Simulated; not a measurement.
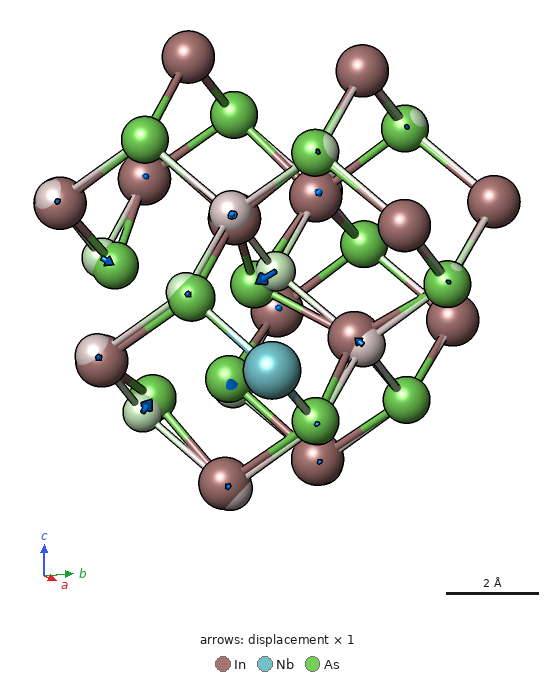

A relaxation of a defect cell of composition In₃₀NbAs₃₂ (cell charge +1). The starting structure is drawn faded, the final one solid; blue arrows show the displacements, at their true length.

Style: ball-and-stick. Shown: the atoms within 5.8 Å of the atom that moves most (axes of the cell of the calculation (origin shifted)), slightly off an axis.

Theory: DFT, PBEsol, PAW, plane waves. Set-up: plane-wave cutoff 420 eV; k-point mesh 1 × 1 × 1; mesh shifted by (0.25, 0.25, 0.25); no spin polarisation; atoms relaxed in a fixed cell; force threshold 0.03 eV/Å; at most 80 steps.

Atoms of which element are displaced furthest, and by how much?

Arsenic: up to 0.65 Å, against 0.27 Å for indium.

What did the optimiser do to the structure, and how much energy did it gain?

After 6 geometry steps the energy has fallen by 1.809 eV per cell of the calculation. The largest force component goes from 1.1 to 0.0096 eV/Å. An As atom moves most: 0.65 Å roughly along [−1 −1 −1]. By element the largest moves are As 0.65 Å, In 0.27 Å, Nb 0.03 Å. The cell stays as it was. Near-neighbour distances that change, for instance: As–Nb 2.646 → 2.496 Å, As–In 2.621 → 2.745 Å, As–Nb 2.600 → 2.496 Å, As–In 2.580 → 2.676 Å. Bond angles that change, for instance: As–In–As 109.1° → 127.5°, As–In–As 110.0° → 127.5°, In–As–In 110.7° → 93.8°.

Limits of the set-up: the cell is charged, on a uniform background, and energies carry no finite-size correction.

Timing: the PBEsol relaxation behind this (63 atoms in its input) needed 16 s of wall time on one NVIDIA GB300 GPU, with 8 threads of Arm Neoverse V2. The command was `dft run in.yaml --threads 8 --pin off --max-ram 118750MiB --runs-dir r --events-out ev --progress --plain --backend cuda --devices 0,`. The host was shared with other jobs. The program was a development build.
